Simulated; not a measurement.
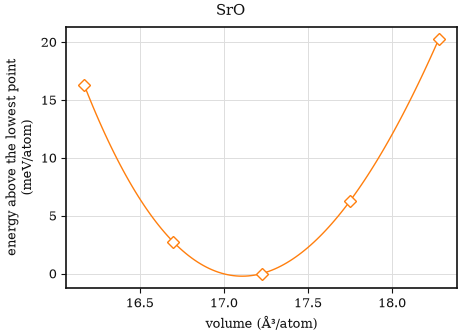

The figure shows the energy above the lowest point against volume for SrO, space group Fm-3m (No. 225) (one of a set of cubic test structures, which need not be the stable phase).

Computed with a development build: equation of state of a cubic crystal from periodic Kohn-Sham density functional theory without spin, third-order Birch-Murnaghan fit to the free energies; pressure corrected for the finite basis. Level: HSE06.

- structure type: rock salt
- atoms in cell: 2
- space group number: 225
- lattice centring: face-centred primitive
- k mesh: 4×4×4
- occupation method: Fermi–Dirac
- occupation width: 0.05 eV
- wave cutoff: 930 eV
- datasets: hand-made PAW
- density tolerance: 1e-10 eV
- bands: 12
- density cutoff ratio: 5
- search for lower states: default
- exchange singularity: regularized

From this curve and the settings, what does the calculation give for the pressure at the same points?

The pressure falls from 5.9 GPa at volume 16.17 Å³/atom to −5.3 GPa at 18.28 Å³/atom, and changes sign near 17.12 Å³/atom.

| volume (Å³/atom) | pressure (GPa) |
| --- | --- |
| 16.17 | 5.9 |
| 16.70 | 2.4 |
| 17.22 | −0.6 |
| 17.75 | −3.1 |
| 18.28 | −5.3 |
